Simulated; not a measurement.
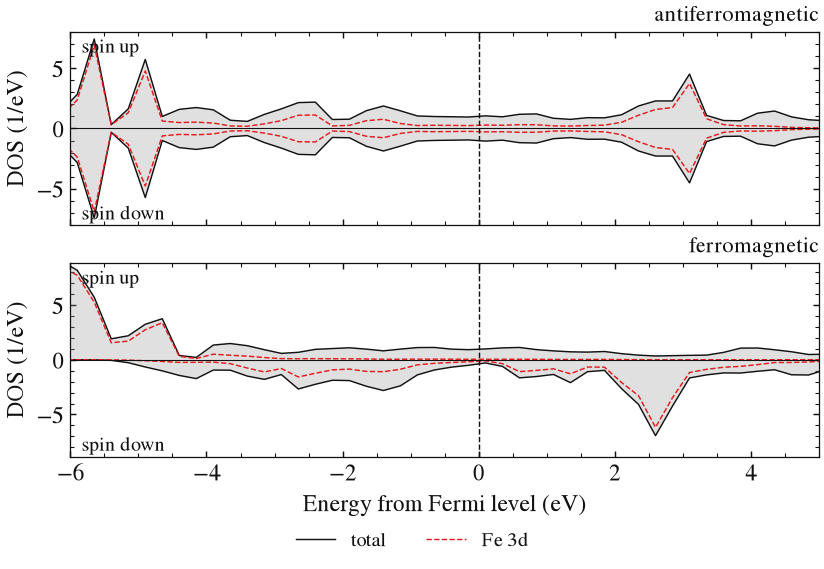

Spin-resolved densities of states of FeSb, space group Fm-3m (No. 225), 4 atoms in the cell, a structure borrowed from another compound, in two magnetic states on the same cell (spin down negative; each from its own Fermi level). Computed with an electronic-structure code: DFT with PBEsol, PAW plane waves, Ueff = 5.05 eV on Fe d, spin-polarised, 6×6×6 k mesh, 420 eV cutoff.

**How does the magnetic order change the electronic structure?**

Antiferromagnetic: net moment 0.0 μB, local moments 6.7 μB in all, metal; ferromagnetic: net moment 6.4 μB, local moments 7.3 μB in all, metal.

**Which of these states is lowest in energy?**

The two lowest lie within 7 meV an atom, the ferromagnetic one lower, which is too close to call at this level.

The structure was built from a prototype or by substitution, so it need not be a known phase.

Run times: of two timed runs behind this (inputs of 4 atoms), the shorter took 76 s of wall time and the longer 4.8 min, on one thread (processor not recorded). The program was a development build.
